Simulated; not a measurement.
System: SrGeO₃.

Computed with an electronic-structure code: relaxed lattice of one prototype by several density functionals, zero stress, symmetry kept, spin-unpolarised plane waves.

prototype cubic perovskite; atoms in cell 5; periodic directions 3.

What does the calculation give for the volume per atom by functional? The cases: PBE; PBEsol; LDA; r2SCAN.

The least value, 10.660 Å³, is that of LDA, and the largest, 11.464 Å³, that of PBE.

```
functional  volume per atom (Å³)  lattice constant a (Å)
       PBE                11.464                   3.856
    PBEsol                11.003                   3.803
       LDA                10.660                   3.763
    r2SCAN                10.999                   3.803
```

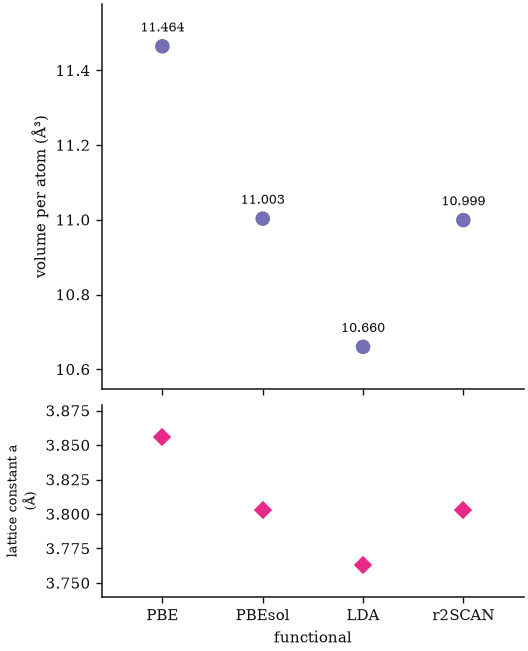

Timing: 4 timed runs behind this (inputs of 5 atoms) took 2 to 3.4 s of wall time each, on 4 threads of Intel Xeon 6975P-C (Granite Rapids). The hosts were shared, so the times are rough. The program was a development build.
